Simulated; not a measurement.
Band-structure calculation of BN

The run: band-structure calculation of BN (2 atoms in the cell). Method and program: DFT, PBE, plane waves, PAW, no spin polarisation.

The structure was built on a prototype by a generator. The geometry comes from this level: r2SCAN (a point of a series of strains). It belongs to a series of runs on one base structure; here: uniaxial_z strain -1.0%.

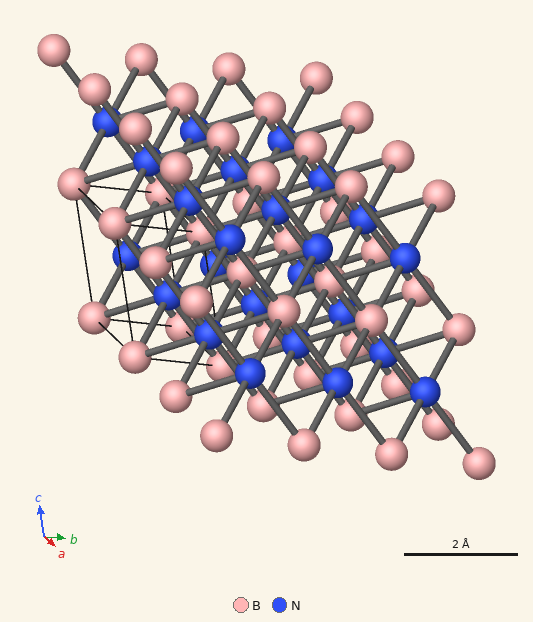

**Figure 1.** The structure (ball-and-stick view of the reduced cell, repeated 3 × 3 × 2, seen slightly off an axis). Near neighbours in the crystal (not all of them lie inside the picture): B has 6 N at 1.73 to 1.75 Å; N has 6 B at 1.73 to 1.75 Å.

Key numbers:

| quantity | value |
| --- | --- |
| outcome | converged |
| space group (tolerance 0.01 Å) | I4/mmm (139) |
| electrons treated | 8 |
| free energy | −538.7652 eV |
| Fermi energy | 15.419 eV |
| gap on the k-point mesh | 1.12 eV |
| pressure | 8.02 GPa |
| largest force (length of the vector) | under 0.001 eV/Å |
| hardware | 4 threads of Arm Neoverse N1, 54 GiB of memory available, shared host |
| wall time | 1.1 s (CPU time 2.9 s) |
| peak memory | 0.27 GiB |

The cell is under a pressure of 8.0 GPa at this level, so it is not at its volume of zero pressure.

The input:
```yaml
crystal:
  lattice:
    - [0.0, 1.745825935, 1.7283676756]
    - [1.745825935, 0.0, 1.7283676756]
    - [1.745825935, 1.745825935, 0.0]
  atoms:
    - { symbol: B, position: [0.0, 0.0, 0.0] }
    - { symbol: "N", position: [0.5, 0.5, 0.5] }
kpoints:
  mp_grid: { grid: [12, 12, 12] }
  band_path:
    path:
      - [0.0, 0.0, 0.0]
      - [0.5, 0.0, 0.5]
      - [0.625, 0.25, 0.625]
      - [0.375, 0.375, 0.75]
      - [0.5, 0.5, 0.5]
      - [0.5, 0.25, 0.75]
      - [0.16276, 0.16276, 0.326823]
      - [0.5, 0.5, 0.0]
    npoints: 1
hamiltonian:
  xc: pbe
scf:
  occupations: { method: fermi_dirac, width: 0.02 }
  n_extra_bands: 4
output:
  forces: true
  stress: true
  eigenvalues: true
  write_density: true
  write_potential: true
  elf: true
  volumetric_format: npy
```

Run as:
```bash
dft run input.yaml --threads 4 --pin off --max-ram 4608MiB --backend cpu --events-out ev --progress --plain --runs-dir out
```

What the program printed:
```
scf.n_extra_bands = 4 over 4 filled bands (N_el = 8.0): the run solves 8 bands
Engine: dft, aarch64-unknown-linux-gnu
Pseudopotentials: kind: paw
Pseudopotential: B, paw, valence charge 3, recommended cutoff 420 eV (normal), B.paw
Pseudopotential: N, paw, valence charge 5, recommended cutoff 420 eV (normal), N.paw
Functional definition: PBE
  parameter kappa = 0.804
  parameter beta = 0.06672455060314922
  exchange = pbe_x(kappa = kappa, mu = beta*pi^2/3)
  correlation = pbe_c(beta = beta)
Crystal: 2 atoms, lattice volume = 10.536 Å³
Basis set: ecut = 420 eV, 181 PW (Γ), exchange–correlation on 36×36×36 points (8 copies of the dense FFT grid, shifted against one another)
Bands: 8, of which v1, the nominal top of the filled ones, is band 4 counted from 1 (3 counted from 0)
Symmetry: 16 space group operations
Space group: I4/mmm (ITA 139), of the structure as read, at distance tolerance 2.2e-5 Å
k-points: 163 of 1728
Non-local potential: B, projectors of the file, l = 0: 2, l = 1: 2, l = 2: 1
Non-local potential: N, projectors of the file, l = 0: 2, l = 1: 2, l = 2: 1
PAW form: soft (Blöchl's): semilocal exchange-correlation on the pseudo side does not see the compensation charge
PAW one-centre angular grid: B, 110 points (default); XC on 64 Gauss nodes
PAW one-centre angular grid: N, 110 points (default); XC on 64 Gauss nodes
Initial density: superposition of atomic densities (neutral atoms: chi_scale 0, normalization atom), corrected by the library's trained network
Initial wavefunctions: pseudopotential atomic-orbital guess
Functional: x = pbe(κ = 0.804, μ = 0.2195149727645171), c = pbe(β = 0.06672455060314922)
SCF iter   1: F=—  HF=-538.768596 eV  |F-HF|=—  |Δ(HF+E_count)|=         —  Δρ=1.38e-2  dr2=1.60e-2  ethr=1.77e-3  ⟨swp⟩=4.8  Hψ=8451  notcnv=0
preconditioner: auto → none  [insulator: Δε(μ)=1.248 eV  Ē_g=18.783 eV  σ=0.020 eV  W_gap=1.00  n_scr=0 (ndim 8)  ℏωp=32.4 eV  f_vac=0.000  D(μ)=0.00/eV (n_scr^D=0)  ε∞_Penn≈4.0]
SCF iter   2: F=—  HF=-538.765482 eV  |F-HF|=—  |Δ(HF+E_count)|=   3.11e-3  Δρ=5.11e-3  dr2=2.23e-3  ethr=2.01e-4  ⟨swp⟩=2.0  Hψ=3080  notcnv=0
SCF iter   3: F=—  HF=-538.765192 eV  |F-HF|=—  |Δ(HF+E_count)|=   2.91e-4  Δρ=5.55e-4  dr2=1.34e-5  ethr=2.78e-5  ⟨swp⟩=2.8  Hψ=2390  notcnv=0
SCF iter   4: F=—  HF=-538.765205 eV  |F-HF|=—  |Δ(HF+E_count)|=   1.28e-5  Δρ=5.75e-5  dr2=2.49e-7  ethr=1.67e-7  ⟨swp⟩=2.5  Hψ=1910  notcnv=0
iter 5 did not close the SCF: its close was put off for the readings that it lacked (scf_convergence_deferred on its scf_iter line)
SCF iter   5: F=-538.765205 eV  HF=-538.765205 eV  |F-HF|=5.23e-12  |Δ(HF+E_count)|=   4.47e-8  Δρ=6.44e-6  dr2=2.48e-9  ethr=3.11e-9  ⟨swp⟩=1.5  Hψ=1444  notcnv=0
SCF iter   6: F=-538.765205 eV  HF=-538.765205 eV  |F-HF|=2.16e-12  |Δ(HF+E_count)|=  7.99e-10  Δρ=3.09e-7  dr2=3.58e-12  ethr=3.10e-11  ⟨swp⟩=4.2  Hψ=5736  notcnv=0
SCF 1 converged in 6 iterations: F = -538.765205 eV  dr2 = 3.58e-12
  greatest PAW one-centre occupation: 0.789 electrons in one spin orbital (limit 2), on the N atom at site 1 (counted from 0), in its partial waves of l = 0
```

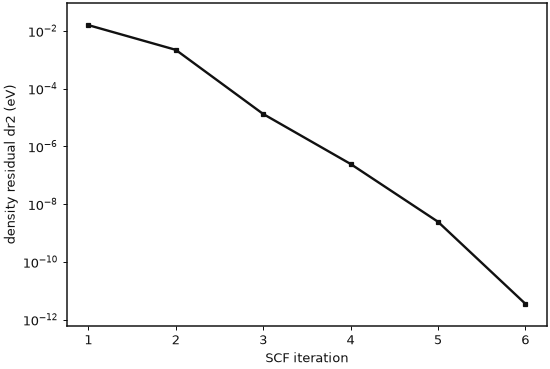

**Figure 2.** Convergence of the self-consistent field: density residual dr2 against the SCF iteration. The residual falls at every step.

```
NSCF: frozen V_eff on 8 k-points
SCF converged after 6 iterations
Free energy (F): -538.765205 eV
Harris-Foulkes:  -538.765205 eV  (|F-HF|=2.16e-12)
Internal energy: -538.765205 eV  (E = F + TS)
E sigma→0 (E₀):  -538.765205 eV
Fermi energy:    15.418797 eV
--- Per-component energies (eV) ---
  E_band       = 47.998202
  E_kinetic    = 184.161936
  E_local      = -125.148401  (includes V_loc(G=0)·N_el)
  E_nonlocal   = 55.950960
  E_hartree    = 35.521531
  E_xc         = -93.234518
  E_vxc        = -116.138997  (∫ρ·V_xc dr)
  E_paw        = -205.875663  (= ΣΔE_a)
  E_vpaw       = -21.870439  (= ΣTr[D̂ρ^β])
  E_aug_tail   = 0.000094  (compensation charges beyond the density's cutoff)
  E_ewald      = -390.141145
  E_smearing   = -0.000000  (= −TS)
  E_closure    = 0.000000  (closes the sum)
  Σ components = -538.765205   (vs F -538.765205, Δ=0.00e0)
--- Forces (eV/Å), atoms counted from 1 ---
  atom   1  B     -0.00000000     0.00000000    -0.00000000
  atom   2  N      0.00000000     0.00000000     0.00000000
  max |Σ_I F_I| component: 5.92e-30 eV/Å
--- Stress (GPa, compression-positive) ---
        7.171796       0.000000       0.000000
        0.000000       7.171796       0.000000
        0.000000       0.000000       9.730431
  P = ⅓ Tr σ = 8.0247 GPa (80.247 kbar)
--- Band table (eV; the first three rows and the last of 163) ---
  k-point 0: bands = ["-7.8701", "13.7343", "13.9700", "13.9700", "24.1973", "26.7697", "26.7697", "27.3211"]
  k-point 1: bands = ["-7.6731", "13.0298", "13.8195", "13.9470", "24.4090", "26.1058", "26.3402", "26.9489"]
  k-point 2: bands = ["-7.0869", "10.9429", "13.8032", "13.9038", "24.2685", "24.5768", "24.9109", "27.0226"]
  k-point 162: bands = ["0.3923", "2.7773", "9.0131", "9.0131", "15.9554", "23.5154", "29.4873", "29.4873"]
```

File rho_z.tsv:
```
# z_ang	rho[e/angstrom^3]
# format = dft-planar-average/11
# lattice	0.000000000	1.745825935	1.728367676
# lattice	1.745825935	0.000000000	1.728367676
# lattice	1.745825935	1.745825935	0.000000000
# sites	2
# site	5	0.000000000	0.000000000	0.000000000
# site	7	1.745825935	1.745825935	1.728367676
0.000000	4.470689e-1
0.137165	4.641303e-1
0.274330	5.128641e-1
0.411495	5.881106e-1
0.548660	6.862920e-1
0.685825	8.025837e-1
0.822990	9.209240e-1
0.960155	1.016487e0
1.097320	1.073303e0
1.234485	1.091213e0
1.371650	1.073303e0
1.508815	1.016487e0
1.645980	9.209240e-1
1.783146	8.025837e-1
1.920311	6.862920e-1
2.057476	5.881106e-1
2.194641	5.128641e-1
2.331806	4.641303e-1
```

File v_z.tsv:
```
# z_ang	v_es[eV]	v_tot[eV]
# format = dft-planar-average/11
# xc	pbe
# density_cutoff_ev	1680
# datasets	B=:simpson_from_first_knot:soft	N=:simpson_from_first_knot:soft
# lattice	0.000000000	1.745825935	1.728367676
# lattice	1.745825935	0.000000000	1.728367676
# lattice	1.745825935	1.745825935	0.000000000
# sites	2
# site	5	0.000000000	0.000000000	0.000000000
# site	7	1.745825935	1.745825935	1.728367676
0.000000	1.161857e-1	-1.251183e1
0.137165	5.685483e-1	-1.210775e1
0.274330	1.809371e0	-1.102680e1
0.411495	3.211688e0	-9.929433e0
0.548660	4.107889e0	-9.458206e0
0.685825	4.207160e0	-9.784453e0
0.822990	3.489325e0	-1.083186e1
0.960155	2.297989e0	-1.224447e1
1.097320	1.267784e0	-1.339726e1
1.234485	8.867845e-1	-1.381524e1
1.371650	1.267784e0	-1.339726e1
1.508815	2.297989e0	-1.224447e1
1.645980	3.489325e0	-1.083186e1
1.783146	4.207160e0	-9.784453e0
1.920311	4.107889e0	-9.458206e0
2.057476	3.211688e0	-9.929433e0
2.194641	1.809371e0	-1.102680e1
2.331806	5.685483e-1	-1.210775e1
```

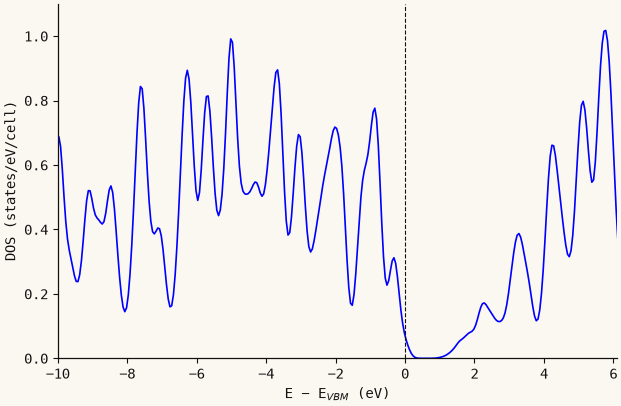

**Figure 3.** Density of states (the curve is built from the levels of the k mesh with Gaussians 0.3 eV wide, which also blur the band edges), with energies from the valence-band top. There is a gap of 1.12 eV on the k-point mesh. Small ripples come from the finite k-point mesh.

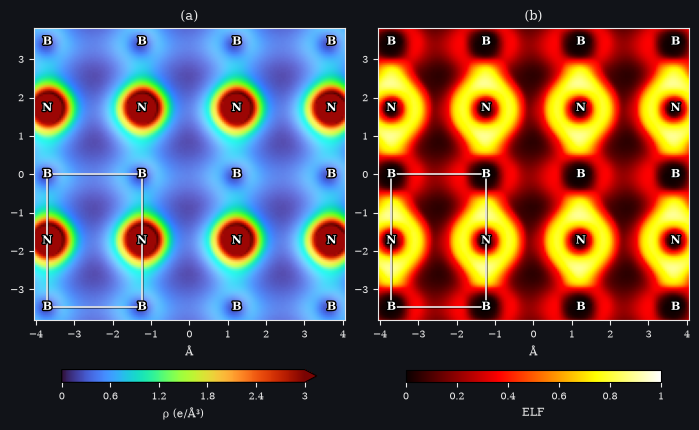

**Figure 4.** (a) valence electron density; (b) ELF on the (100) plane of the conventional cell. Away from the nuclei the density in this plane falls to 0.16 e/Å³ at its lowest. The plotted fields are those of the smooth pseudo-waves, so they aren't physical inside the PAW spheres.
